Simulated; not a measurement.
System: CsCl-type MgO, space group Pm-3m (No. 221), 2 atoms in the cell, relaxed with r2SCAN; cubic a = 2.623 Å. Starting point: PBE, norm-conserving set, no spin polarisation, no spin-orbit coupling, 6×6×6 k mesh, 1240 eV cutoff, fixed occupations. Many-body step: G0W0 with empty bands 67, screening cutoff 140 eV and frequency treatment contour deformation.

In PBE the smallest gap over these k points is 2.64 eV, with direct gaps of 3.66 eV at Γ, 5.01 eV at M and 7.69 eV at X.

> What does G0W0 give?

Over the k points that were corrected, the smallest gap goes from 2.64 eV in PBE (M to Γ) to 4.46 eV in G0W0 (M to Γ), a change of +1.82 eV (+69 %). Counted from the valence top, the lowest empty level moves by +1.82 eV at Γ, +1.70 eV at M and +1.98 eV at X; over the 10 points that were corrected the shifts run from +1.70 to +2.26 eV: a spread of 0.56 eV on a mean of 1.97 eV, so one scissor shift doesn't describe this level. The top filled level also moves against the valence top, by −0.37 eV at R. Down to 4.7 eV under the top, the filled levels drop by about 0.10 eV more for each eV of depth, so the valence band is stretched by about 10 %.

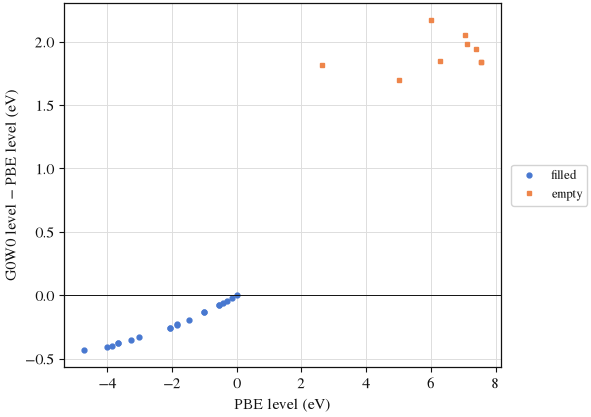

Change of each level from PBE to G0W0 against its PBE energy, both sets counted from their own valence top.

| k point | PBE direct gap (eV) | G0W0 direct gap (eV) |
| --- | --- | --- |
| Γ | 3.66 | 5.61 |
| M | 5.01 | 6.71 |
| X | 7.69 | 9.75 |

The k mesh is thin for GW. The usual form of MgO is rocksalt. Bands, cutoffs and mesh are finite, so these values aren't at the basis limit.

Run time: the run behind this (2 atoms in its input) took 30 s of wall time on 2 threads (processor not recorded). Command: `dft run input.yaml --threads 2 --pin off --max-ram 3686MiB --backend cpu --events-out ev --progress --plain --runs-dir out`. The program was a development build.
